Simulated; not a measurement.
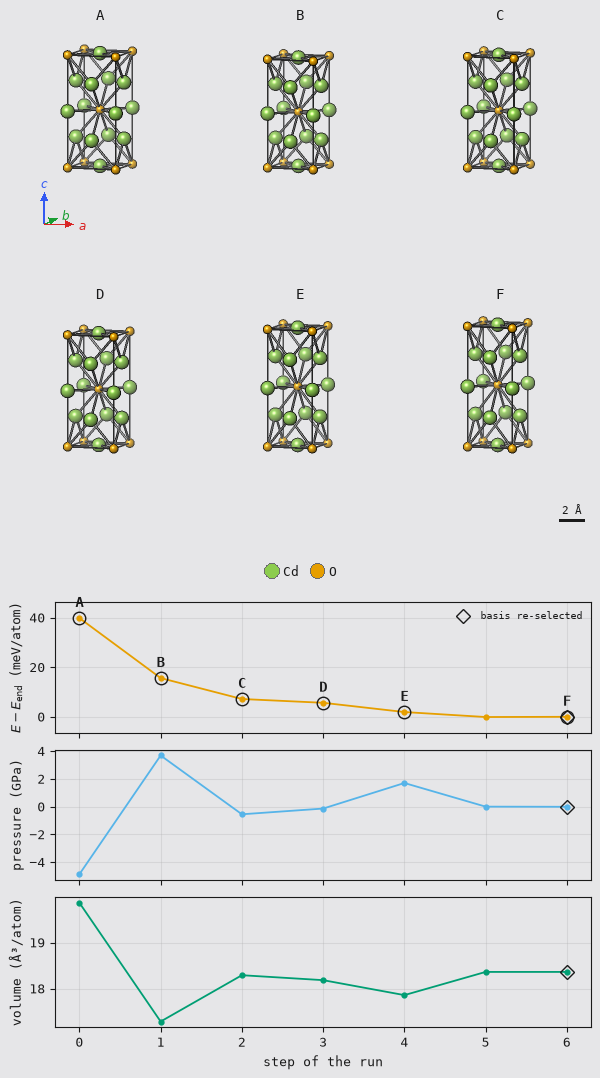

Frames of a relaxation of crystalline Cd3O (built on the TiAl3 (D0_22)_139 type) (coarse preliminary run), marked on the history of the run. Style: ball-and-stick. Shown: the conventional cell (2 times the calculation's cell), slightly off an axis. Lengths and directions refer to the drawn axes.

Case: TiAl3 (D0_22) type (I4/mmm, No. 139).

Level of theory: DFT PBE, scalar-relativistic, plane waves, PAW.

Input
```yaml
crystal:
  lattice:
    - [-2.0717932475, 2.0717932475, 4.6279017995]
    - [2.0717932475, -2.0717932475, 4.6279017995]
    - [2.0717932475, 2.0717932475, -4.6279017995]
  atoms:
    - { symbol: Cd, position: [0.5, 0.5, 0.0] }
    - { symbol: Cd, position: [0.25, 0.75, 0.5] }
    - { symbol: Cd, position: [0.75, 0.25, 0.5] }
    - { symbol: O, position: [0.0, 0.0, 0.0] }
basis:
  ecutwfc: 420
kpoints:
  mp_grid: { grid: [6, 6, 6] }
hamiltonian:
  xc: pbe
scf:
  occupations: { method: gaussian, width: 0.1 }
  lower_state_search: "off"
output:
  forces: true
  stress: true
  eigenvalues: true
relax:
  adjacent_minimum: "off"
  f_tol: 0.04
  max_steps: 70
  cell: { stress_tol: 0.4 }
```

Run as
```bash
dft run input.yaml --threads 1 --pin off --max-ram 2560MiB --backend cpu --events-out ev --progress --plain --runs-dir out
```

> What happens along the run?

After 5 accepted moves (6 points after the start) the energy has fallen by 39.8 meV per atom. All forces vanish by symmetry, so only the cell relaxes. Pressure: −4.86 GPa at the start and −0.01 GPa at the end. The SCF was repeated once at an unchanged geometry on a basis and grid sized afresh for the cell, which shifted the energy by 0.1 meV per atom at most. The atoms keep their places relative to the cell (all moves are under 0.005 Å). The volume changes by −7.6 %, with a = b 4.144 → 3.856 Å (−6.9 %), c 9.256 → 9.880 Å (+6.7 %). Some distances before and after: Cd1–O4 2.930 → 2.727 Å, Cd2–Cd3 2.930 → 2.727 Å, Cd2–O4 3.106 → 3.133 Å. The space group stays I4/mmm (No. 139). The run took roughly 60 core-seconds on a shared host. Energy changes below include the shifts from bases selected anew. From step 0 to 1: volume −13.0 %, energy −24.2 meV per atom. From step 1 to 2: volume +5.8 %, energy −8.5 meV per atom. From step 2 to 3: volume −0.6 %, energy −1.5 meV per atom. From step 3 to 4: volume −1.8 %, energy −3.7 meV per atom. From step 4 to 6: volume +2.8 %, energy −1.9 meV per atom.

```json
{"step": "0", "E − E(0), meV/atom": "0.00", "pressure, GPa": "-4.86", "volume, Å³/atom": "19.864", "note": ""}
{"step": "1", "E − E(0), meV/atom": "-24.21", "pressure, GPa": "3.69", "volume, Å³/atom": "17.285", "note": ""}
{"step": "2", "E − E(0), meV/atom": "-32.66", "pressure, GPa": "-0.55", "volume, Å³/atom": "18.291", "note": ""}
{"step": "3", "E − E(0), meV/atom": "-34.19", "pressure, GPa": "-0.13", "volume, Å³/atom": "18.184", "note": ""}
{"step": "4", "E − E(0), meV/atom": "-37.92", "pressure, GPa": "1.71", "volume, Å³/atom": "17.859", "note": ""}
{"step": "5", "E − E(0), meV/atom": "-39.93", "pressure, GPa": "0.00", "volume, Å³/atom": "18.363", "note": ""}
{"step": "6", "E − E(0), meV/atom": "-39.84", "pressure, GPa": "-0.01", "volume, Å³/atom": "18.363", "note": "same geometry, new basis"}
```
